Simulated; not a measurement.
Input of the run:

```
crystal:
  lattice:
    - [3.829998023, 0.0, 0.0]
    - [0.0, 3.829998023, 0.0]
    - [0.0, 0.0, 3.829998023]
  atoms:
    - { symbol: Gd, position: [0.0, 0.0, 0.0], spin: 7.0 }
    - { symbol: In, position: [0.5, 0.5, 0.5] }
basis:
  ecutwfc: 420
kpoints:
  mp_grid: { grid: [6, 6, 6] }
hamiltonian:
  xc: pbe
  hubbard: { sites: [{ species: Gd, l: f, u_eff: 6.0 }] }
scf:
  occupations: { method: gaussian, width: 0.1 }
output:
  forces: true
  stress: true
  eigenvalues: true
  hubbard: { sites: [{ species: Gd, l: f }] }
  populations: true
magnetization:
  spin_polarized: true
```

Launched with:
```bash
dft run input.yaml --threads 4 --pin off --max-ram 10240MiB --backend cpu --events-out ev --progress --plain --runs-dir out
```

How will the Gd f shell be filled?

Counting eigenvalues over 0.6 as filled, Gd has 7 filled f states (f⁷), 7 up and 0 down; the eigenvalues sum to 7.0.

The run may have settled in a state above the lowest, so this need not be the ground state. The k mesh is coarse for this system. Spin-orbit coupling is left out, which matters for Gd. Open shells can settle in several states, and this one need not be the lowest.

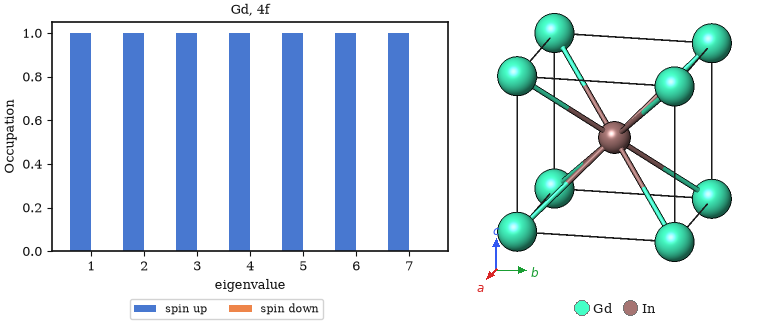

Eigenvalues of the local occupation matrix of the f shell (Löwdin-orthogonalised atomic projectors). The structure is drawn too.

Run time: the PBE+U single point behind this (2 atoms in its input) took 3.2 s of wall time on 4 threads of AMD EPYC 7R13 (Zen 3), with a peak memory of 0.47 GiB. The host was shared with other jobs. The program was a development build.
